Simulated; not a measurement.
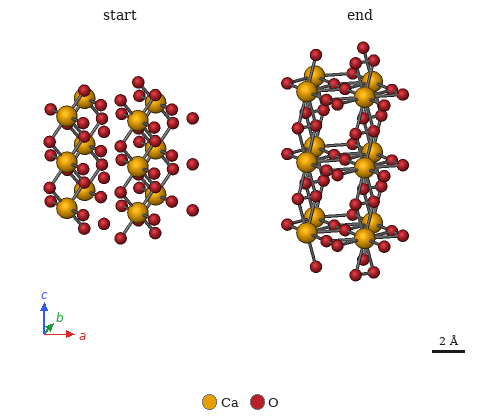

The structure of solid CaO4 (a generated structure, set up in Cmmm) (coarse preliminary run) before (left) and after (right) a relaxation, at one scale.

Style: ball-and-stick. Shown: the atoms within 5.8 Å of the atom that moves most (axes of the cell of the calculation), slightly off an axis.

Level of theory: DFT PBE, scalar-relativistic, plane waves, PAW. (plane-wave cutoff 420 eV; k-point mesh 4 × 4 × 6; occupations gaussian; smearing width 0.1 eV; no spin polarisation; cell and atoms relaxed; force threshold 0.04 eV/Å; at most 70 steps)

> Summarise the run.

The largest moves relative to the cell, 0.53 Å, are those of O atoms. Ca stays in place. The volume changes by +6.4 %, with a = b 4.625 → 3.907 Å (−15.5 %), c 3.006 → 4.614 Å (+53.5 %), γ 90.0° → 103.8°. Near-neighbour distances that change, for instance: Ca–Ca 3.006 → 4.614 Å, O–O 2.551 → 1.334 Å, Ca–O 3.510 → 2.501 Å, Ca–O 1.971 → 2.402 Å. New near contacts form: Ca–O (3.51 → 2.50 Å), O–O (2.55 → 1.33 Å), O–O (2.55 → 1.34 Å). Bond angles that change, for instance: O–Ca–O 99.4° → 147.7°, Ca–O–Ca 99.4° → 147.7°. The space group stays Cmmm (No. 65). Over 27 accepted moves (33 points after the start) the energy falls by 2342 meV per atom. Largest force component: 4 eV/Å at the start, 0.014 eV/Å at the end. The pressure goes from 23.03 to 0.07 GPa. The line search rejected the trial steps at points 4, 16 of the run, counted from 0. The SCF was repeated 4 times at an unchanged geometry on a basis and grid sized afresh for the cell, which shifted the energy by 79.9 meV per atom at most. The run took 90 s on 1 thread of Arm Neoverse V2 (shared host), peak memory 0.33 GiB.
